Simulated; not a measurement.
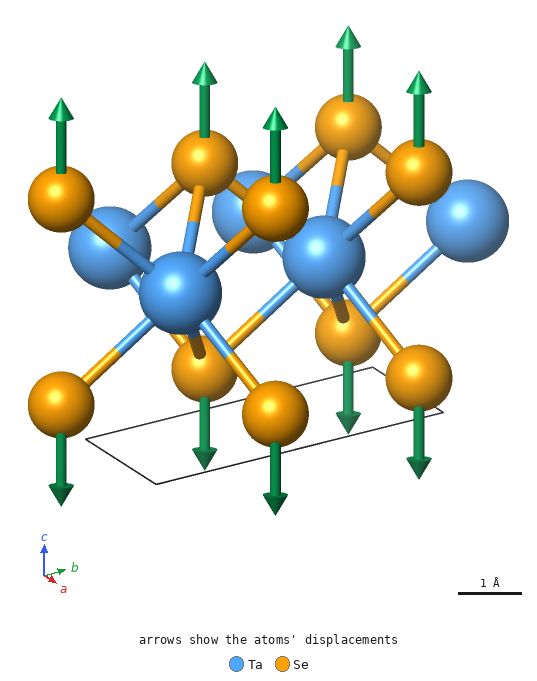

One vibrational mode of a free-standing layer of TaSe2 (a generated structure) at the zone centre. The green arrows give the relative displacements of the atoms. Style: ball-and-stick. Shown: the 1 × 2 repeat of the cell, outlined in the plane, without the vacuum, slightly off an axis.

Method: DFT PBE, scalar-relativistic, plane waves, PAW. (plane-wave cutoff 420 eV; k-point mesh 18 × 18 × 1; occupations fermi dirac; smearing width 0.15 eV; no spin polarisation)

The frequencies depend somewhat on the k-mesh and the smearing.

### Give the symmetry, activity and frequency of this mode.

This is the A₁′ mode at 28.2 meV, optical level 3 of 4, counted from below, Raman-active by symmetry. The Ta atoms stay at rest; all motion is along c of the drawn cell; atoms of one kind move against one another, with no net shift of their sublattice.

Limits of the set-up: the cell has an odd number of electrons but was run without spin polarisation; an odd number of electrons was run without spin polarisation, which fails if the electron would localise.

Timing: the PBE phonon run behind this took 15 min of wall time on one thread of Arm Neoverse V2, with a peak memory of 2.2 GiB. The command was `dft run input.yaml --threads 1 --pin off --max-ram 3072MiB --backend cpu --events-out ev --progress --plain --runs-dir out`. The host was shared, and the program was a development build.
